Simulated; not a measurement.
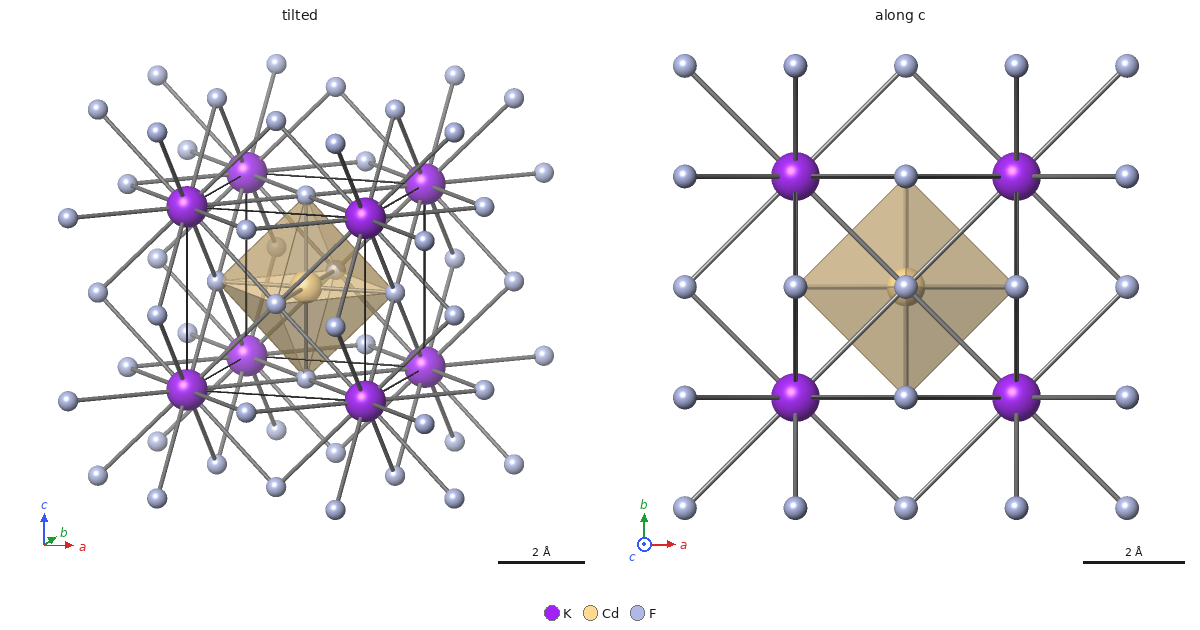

Crystal structure, polyhedral style, seen slightly off an axis and along the c axis. Atoms at the boundary of the unit cell (the box) are drawn once for each face, edge or corner they touch. Some atoms of the next cells are drawn as well.

KCdF3, a = 4.408 Å, b = 4.408 Å, c = 4.373 Å, α = 90.00°, β = 90.00°, γ = 90.00°. Strictly the space group is P4/mmm (No. 123, within 0.01 Å). It is a distorted form of a primitive cubic structure, space group Pm-3m (No. 221) within 0.25 Å: cubic perovskite. The structure was taken from a structure type filled with these elements by a generator (whether the compound takes this form wasn't checked). The cell was then strained or its atoms displaced on purpose. It was run through an electronic-structure code as a DFT input.

This one geometry was computed with an electronic-structure code (DFT, plane waves, PAW) at three levels of theory: PBE, HSE06 and r2SCAN. It was relaxed with r2SCAN and then strained.

### Which level gives the highest pressure at this volume, and what does that say about its equilibrium volume?

Highest: PBE (2.7 GPa), which points to the largest equilibrium volume. Lowest, with the smallest volume: r2SCAN (-0.5 GPa). Levels within 0.5 GPa of each other can't be told apart.

### How does the band gap change with the level of theory?

PBE: a gap of 3.09 eV, indirect; r2SCAN: a gap of 3.81 eV, indirect; HSE06: a gap of 5.08 eV, indirect.

### Collect the results in a table.

| level | cutoff (eV) | k-mesh of the run's cell | gap (eV) | pressure (GPa) |
| --- | --- | --- | --- | --- |
| PBE | 420 | 6×6×6 | 3.09 | 2.7 |
| HSE06 | 420 | 4×4×4 | 5.08 | 0.7 |
| r2SCAN | 500 | 6×6×6 | 3.81 | -0.5 |

Gaps are taken on the k-mesh, the band path or extra points of each run.

Wall times with 5 atoms in the input: PBE single point, 7.5 s; r2SCAN single point, 16 s; HSE06 single point, 2.4 min. They ran on 2 threads (processor not recorded). The times give a sense of scale, and aren't a controlled comparison. The program was a development build.
